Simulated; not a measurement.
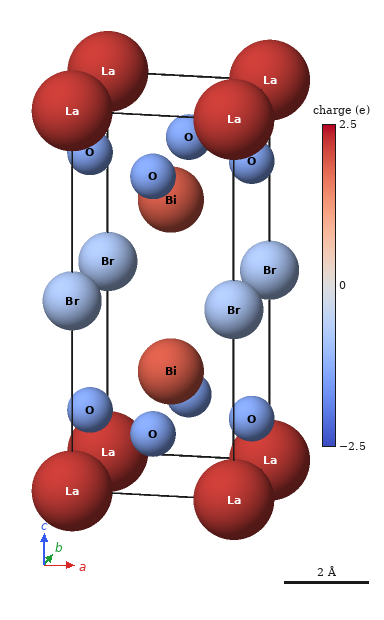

View slightly off an axis, drawn as a spheres-only model. Thin lines show the simulation cell, with boundary atoms drawn in all their periodic places. The atoms of this LaBi₂BrO₄ cell are coloured by their Bader charge.

Level of theory and settings: DFT, PAW plane waves, r2SCAN, 500 eV cutoff, k-points on an 8×8×4 grid, Fermi-Dirac smearing of 0.1 eV, no spin polarisation.

What charges do the elements carry?

Most positive: La; most negative: O. Charges: about La +2.2 e; Bi +1.9 e; Br -0.7 e; O -1.3 e.

Starting structure: a generated cell, made by putting these elements into a known structure type (the compound may or may not exist in this form). The final geometry of a relaxation with DFT, PAW plane waves, r2SCAN is shown.

The run behind this (8 atoms in its input) took 3 min (wall time) on 2 threads of Intel Xeon Platinum 8488C (Sapphire Rapids), with a peak memory of 0.99 GiB. The host was shared, and the program was a development build.
